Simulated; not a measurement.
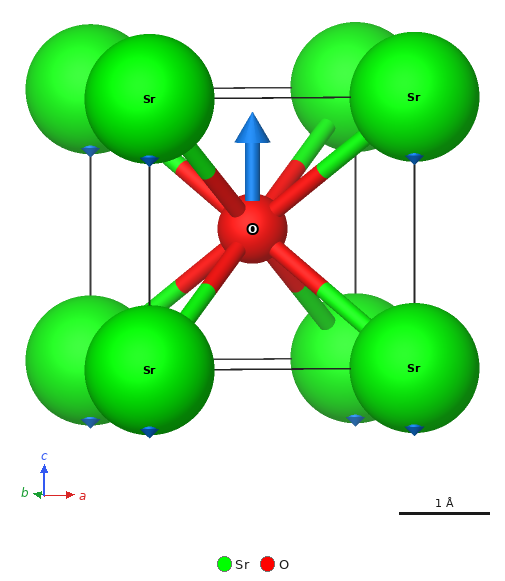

The lowest optical mode of solid SrO (a generated structure) at a fixed volume, space group Pm-3m (No. 221), at the zone centre. Displacements are drawn as blue arrows; their common scale and sign are arbitrary. Style: ball-and-stick. Shown: the cell of the calculation, from a free direction.

Theory: DFT r2SCAN+D3(BJ), scalar-relativistic, plane waves, PAW.

Input file:
```yaml
crystal:
  lattice:
    - [3.0355, 0.0, 0.0]
    - [0.0, 3.0355, 0.0]
    - [0.0, 0.0, 3.0355]
  atoms:
    - { symbol: Sr, position: [0.0, 0.0, 0.0] }
    - { symbol: O, position: [0.5, 0.5, 0.5] }
basis:
  ecutwfc: 500
kpoints:
  mp_grid: { grid: [8, 8, 8] }
hamiltonian:
  xc: r2scan
  dispersion: d3bj
scf:
  occupations: { method: fixed }
output:
  eigenvalues: true
phonons:
  method: dfpt
  dielectric: true
  rigid_motions: translations
  eigenvectors: true
```

Command:
```bash
dft run input.yaml --threads 1 --pin off --max-ram 2560MiB --backend cpu --events-out ev --progress --plain --runs-dir out
```

Frequencies are those without the non-analytic (LO–TO) term.

Q: Is this crystal at a minimum with respect to the drawn distortion?

A: Yes: this softest mode has a real frequency, and so have all others here. That speaks for this wave vector alone: the rest of the zone isn't judged here. This is the T₁u mode (triply degenerate; one member of the set is drawn) at 22.9 meV, the only optical level, infrared-active by symmetry. The O sublattice moves against the Sr sublattice, along c; the kinetic energy is shared as O 85 %, Sr 15 %. Its infrared intensity is 35 (D/Å)²/amu for the set. The value is the transverse one; the longitudinal partner lies at 496 cm⁻¹.

Timing: the r2SCAN+D3(BJ) phonon run behind this took 97 s of wall time on one thread of AMD EPYC 7R43 (Zen 3), with a peak memory of 1.8 GiB. The host was shared, and the program was a development build.
